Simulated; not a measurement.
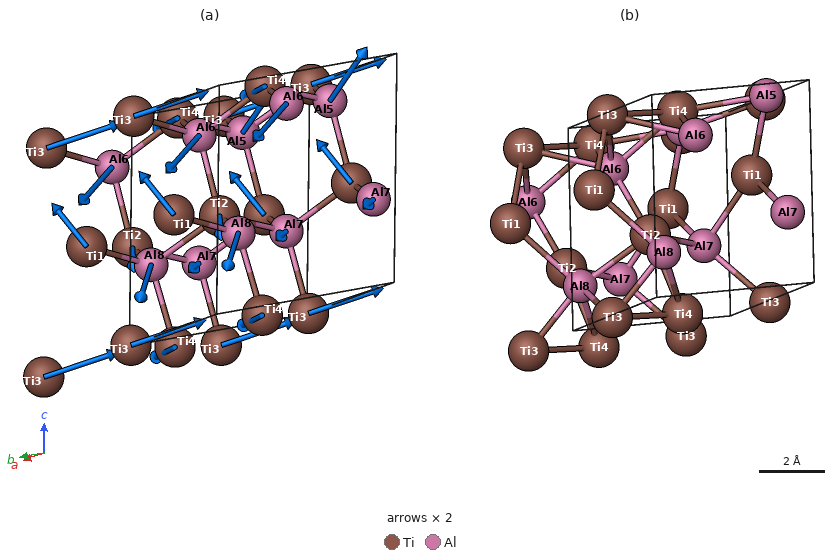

The structure of crystalline TiAl (built on the zinc blende_216 type) (coarse preliminary run) before (left) and after (right) a relaxation, at one scale. The blue arrows give the displacements (the part carried along by the change of the cell is left out), magnified 2 times.

Style: ball-and-stick. Shown: the cell of the calculation, repeated 2 × 1 × 1 with one cell outlined, from a free direction.

Theory: DFT PBE, scalar-relativistic, plane waves, PAW.

The input:
```yaml
crystal:
  lattice:
    - [3.0311065929, 3.0494462268, 0.0396335487]
    - [3.0449644939, -2.9840370303, 5.9349881826]
    - [2.9842641176, -3.0818708489, -5.9535549037]
  atoms:
    - { symbol: Ti, position: [0.505041188, 8.57875e-05, 0.5040194813] }
    - { symbol: Ti, position: [-0.0110243551, 0.504864174, 0.4980884956] }
    - { symbol: Ti, position: [-0.0118300697, -0.0029309042, 0.0011799269] }
    - { symbol: Ti, position: [0.510985023, 0.4918447348, 0.9957227239] }
    - { symbol: Al, position: [0.4986801802, 0.1300756861, 0.8801324622] }
    - { symbol: Al, position: [-0.0026104256, 0.6210204217, 0.8671975943] }
    - { symbol: Al, position: [-0.0042152205, 0.1245025277, 0.3792876391] }
    - { symbol: Al, position: [0.5149736796, 0.6305375724, 0.3743716766] }
basis:
  ecutwfc: 420
kpoints:
  mp_grid: { grid: [6, 4, 4] }
hamiltonian:
  xc: pbe
scf:
  occupations: { method: gaussian, width: 0.1 }
output:
  forces: true
  stress: true
  eigenvalues: true
relax:
  adjacent_minimum: "off"
  f_tol: 0.015
  max_steps: 120
  cell: { stress_tol: 0.15 }
```

Launched with:
```bash
dft run input.yaml --threads 1 --pin off --max-ram 2560MiB --backend cpu --events-out ev --progress --plain --runs-dir out
```

Summarise the run.

The run was cut off at its time limit before the relaxation converged, so the last structure is only a point on the way. The largest moves relative to the cell, 1.25 Å, are those of Ti3 and Al5. Al5 goes along [−3 0 1]. Largest moves by element: Al 1.25 Å, Ti 1.24 Å. Cell: a 4.300 → 4.055 Å (−5.7 %), b 7.308 → 6.220 Å (−14.9 %), c 7.338 → 6.376 Å (−13.1 %), α 108.5° → 100.5°, β 91.1° → 94.8°, γ 89.3° → 86.5°. Volume −28.0 %. Among the contacts that change: Ti4–Al5 4.919 → 2.498 Å, Ti3–Al8 4.880 → 2.579 Å, Ti3–Al6 5.006 → 2.895 Å, Ti3–Al8 (another image) 4.909 → 2.960 Å. New near contacts form: Ti1–Ti3 (4.17 → 2.90 Å), Ti2–Ti4 (4.16 → 2.67 Å), Ti3–Al6 (5.01 → 2.89 Å), Ti3–Al8 (4.88 → 2.58 Å). Among the angles between lasting bonds that change: Ti3–Al5–Ti4 111.3° → 168.9°, Ti2–Al8–Ti4 108.3° → 58.8°, Ti3–Al6–Ti4 108.3° → 60.1°. The space group stays P1 (No. 1). After 9 geometry steps the energy has fallen by 1136 meV per atom. Largest force component: 0.76 eV/Å at the start, 1 eV/Å at the end. Pressure: 0.18 GPa at the start and −1.59 GPa at the end. Cost: 3.5 min on 1 thread of Intel(R) Xeon(R) 6975P-C (Granite Rapids), on a shared host, peak memory 0.67 GiB.
